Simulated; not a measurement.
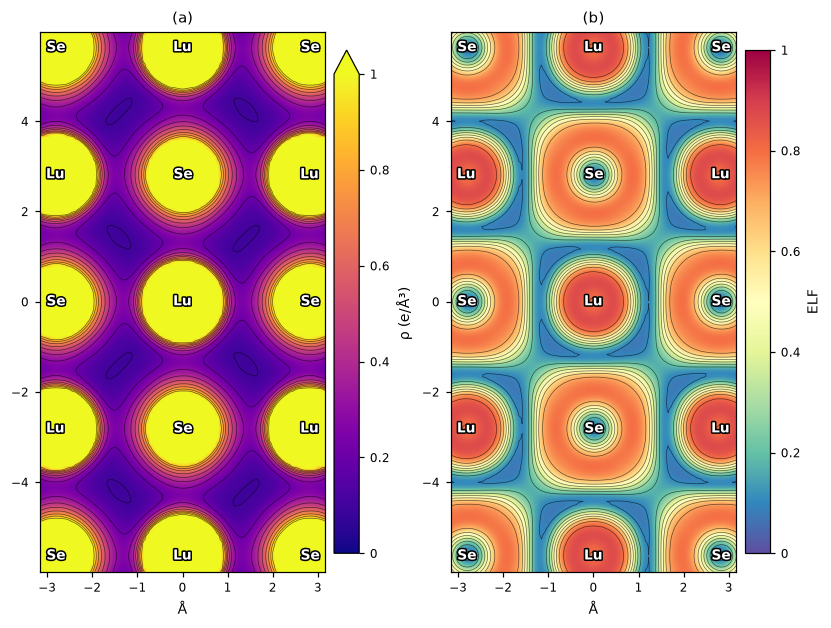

Figure 1: LuSe. (a) valence pseudo-density; (b) electron localisation function on the (11̄0) plane of the conventional cell.

Space group I4mm; started from the rocksalt prototype; changed on purpose from its base cell (atom 2 (Se) moved 0.02 A along y).

Level of theory: DFT PBE, spin-orbit coupling, plane waves, PAW.

Interpret the plot.

- The plane passes through Lu and Se nuclei.
- Lu–Se (2.80 Å): the density is about 0.28 e/Å³ at the midpoint; the ELF is about 0.25 at the midpoint: no localised pair shows between them.
- Lu–Se (2.84 Å): ρ is about 0.25 e/Å³ halfway; the ELF is about 0.25 at the midpoint; no localised pair shows between them.
- Between the atoms the lowest density in this plane is 0.09 e/Å³.
- The features right at Lu lie inside the PAW spheres, where the map follows smoothed inner orbitals and isn't to be read closely.

Timing: a run of the PBE single point with spin-orbit coupling behind this (2 atoms in its input) took 51 s (wall time) on 4 threads of AMD EPYC (Zen 3), with a peak memory of 0.88 GiB. The host was shared with other jobs. The program was a development build.
